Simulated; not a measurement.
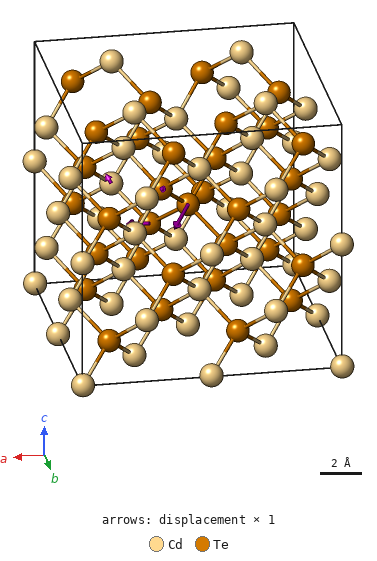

A relaxation of a defect cell of composition Cd$_{31}$Te$_{33}$ (cell charge −2). The starting structure is drawn; purple arrows show the displacements, at their true length.

The picture is a ball-and-stick view of the cell of the calculation (origin shifted), seen from a free direction.

Computed with DFT, PBEsol, PAW, plane waves. Settings: plane-wave cutoff 420 eV; k-point mesh 1 × 1 × 1; mesh shifted by (0.25, 0.25, 0.25); no spin polarisation; atoms relaxed in a fixed cell; force threshold 0.03 eV/Å; at most 80 steps.

### What did the optimiser do to the structure, and how much energy did it gain?

The atom that moves furthest is a Te atom (1.78 Å along [1 −1 −3]). Largest moves by element: Te 1.78 Å, Cd 0.58 Å. The lattice vectors keep their values. Some distances before and after: Cd–Te 4.593 → 2.913 Å, Cd–Te 4.562 → 2.909 Å, Te–Te 4.565 → 3.395 Å, Te–Te 2.840 → 3.806 Å. Bonds break, among them: Te–Te (2.82 → 3.75 Å), Te–Te (2.84 → 3.81 Å). Among the angles between lasting bonds that change: Te–Te–Te 110.9° → 172.5°, Cd–Te–Te 109.2° → 59.3°, Te–Cd–Te 110.0° → 73.4°. Over 15 geometry steps the energy falls by 3.811 eV per cell of the calculation. Largest force component: 1.8 eV/Å at the start, 0.013 eV/Å at the end.

Limits of the set-up: the cell is charged, on a uniform background, and energies carry no finite-size correction.

Time and hardware: the PBEsol relaxation behind this (64 atoms in its input) took 20 s (wall time) on one NVIDIA GB200 GPU, with 8 threads of Arm Neoverse V2. The command was `dft run in.yaml --threads 8 --pin off --max-ram 118750MiB --runs-dir r --events-out ev --progress --plain --backend cuda --devices 0, --max-vram 170GiB`. The host was shared with other jobs. The program was a development build.
